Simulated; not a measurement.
# Calculations on In₃₃As₃₁

**1. Relaxation**

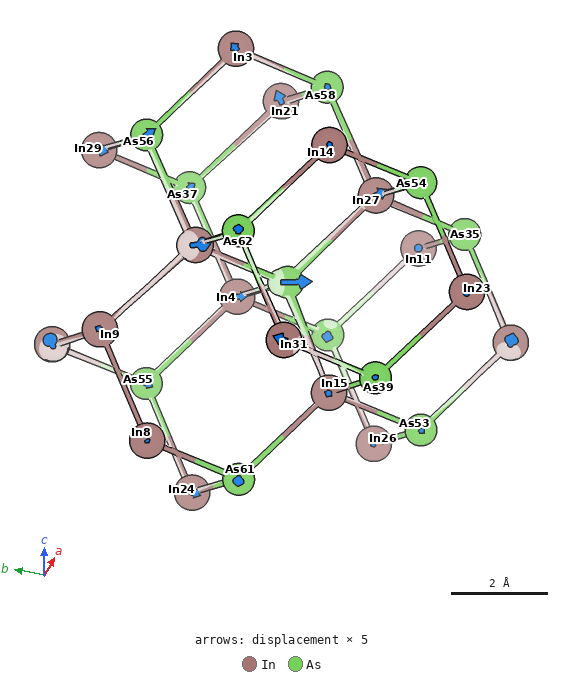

This is a relaxation of a defect cell of composition In33As31 (cell charge −1). The starting structure is drawn faded, the final one solid; blue arrows show the displacements, 5 times their true length.

A ball-and-stick model of the atoms within 5.8 Å of the atom that moves most (axes of the cell of the calculation), seen from a free direction.

Level of theory: DFT, PBEsol, PAW, plane waves. Settings: plane-wave cutoff 420 eV; k-point mesh 1 × 1 × 1; mesh shifted by (0.25, 0.25, 0.25); collinear spin; atoms relaxed in a fixed cell; force threshold 0.03 eV/Å; at most 80 steps.

> Describe the change and its energy.

The energy falls by 0.423 eV per cell of the calculation in 4 geometry steps. The largest force component goes from 0.54 to 0.015 eV/Å. The largest move is that of an As atom, 0.15 Å roughly along [2 −3 −1]. Largest moves by element: As 0.15 Å, In 0.14 Å. The lattice vectors keep their values. Some distances before and after: In–In 2.657 → 2.770 Å, In–In 2.607 → 2.689 Å, As–In 2.669 → 2.612 Å, As–In 2.587 → 2.636 Å. Bond angles that change, for instance: In–As–In 108.4° → 112.4°, As–In–As 108.3° → 112.3°, In–In–As 109.8° → 113.1°.

Limits of the set-up: the cell is charged, on a uniform background, and energies carry no finite-size correction.

**2. Relaxation**

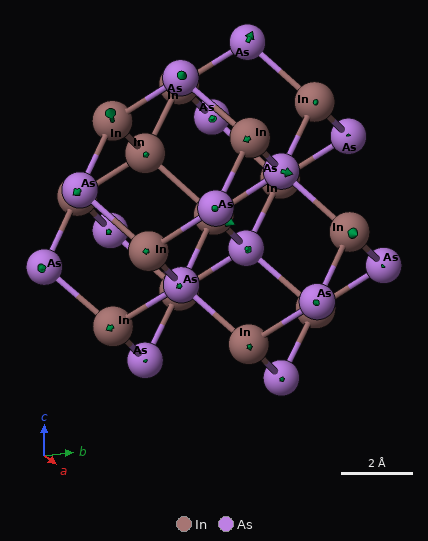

This is a relaxation of a defect cell of composition In33As31. The starting structure is drawn; green arrows show the displacements, 5 times their true length.

A ball-and-stick model of the atoms within 5.8 Å of the atom that moves most (axes of the cell of the calculation (origin shifted)), seen slightly off an axis.

All numbers below come from DFT, PBEsol, PAW, plane waves. (plane-wave cutoff 420 eV; k-point mesh 1 × 1 × 1; mesh shifted by (0.25, 0.25, 0.25); collinear spin; atoms relaxed in a fixed cell; force threshold 0.03 eV/Å; at most 80 steps)

Question: Which element moves most?

Answer: Indium: up to 0.16 Å, against 0.08 Å for arsenic.

Question: What happened in the run?

Answer: After 5 geometry steps the energy has fallen by 0.513 eV per cell of the calculation. Largest force component: 0.83 eV/Å at the start, 0.018 eV/Å at the end. The atom that moves furthest is an In atom (0.16 Å along [3 2 −1]). Largest moves by element: In 0.16 Å, As 0.08 Å. The lattice vectors keep their values. Near-neighbour distances that change, for instance: In–In 2.607 → 2.779 Å, In–In 2.629 → 2.778 Å, In–In 2.657 → 2.779 Å, As–In 2.653 → 2.606 Å. Among the angles between lasting bonds that change: In–In–As 110.5° → 106.1°, As–In–As 108.3° → 112.7°, In–As–In 109.8° → 106.0°. The run took 8.3 s on 1 × NVIDIA GB200 with 8 threads of Arm Neoverse-V2, peak memory 2.3 GiB.

**3. Defect**

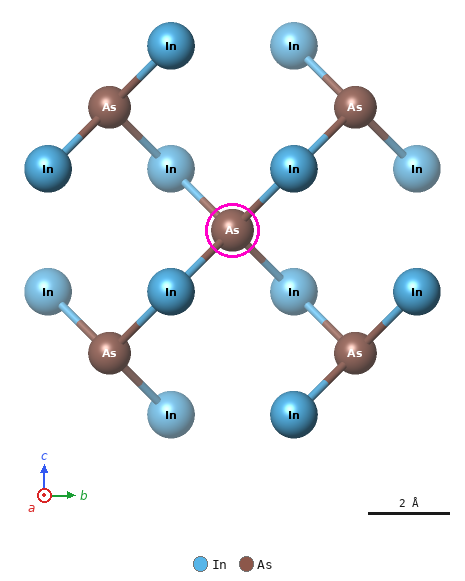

Perfect InAs. The picture is a ball-and-stick view of the atoms within 6.0 Å of one point, in a slice 3.4 Å thick across the line of sight, seen along the a axis.

Level of theory: DFT, PBEsol, PAW, plane waves. Set-up: plane-wave cutoff 420 eV; k-point mesh 1 × 1 × 1; mesh shifted by (0.25, 0.25, 0.25); collinear spin. Fermi-Dirac smearing of 0.01 eV. The axes drawn are those of the host's conventional cell.

An arsenic atom is replaced by indium at the ringed place, in charge state 0. The supercell has 64 sites, and the atoms are relaxed at the host's cell.

**How do the neighbours respond?**

In the host the As atom has 4 In at 2.64 Å; the In atom ends with 4 In at 2.69 to 2.78 Å. Of the host's atoms, an indium atom moves furthest from its site, by 0.15 Å. The cell's net moment is 2.00 μB.

The relaxed defect, seen from the same direction:

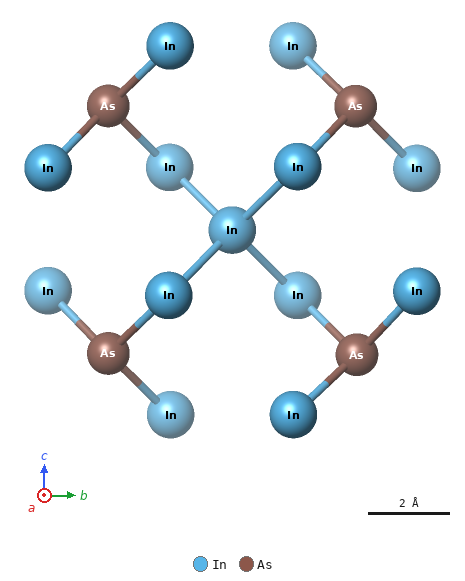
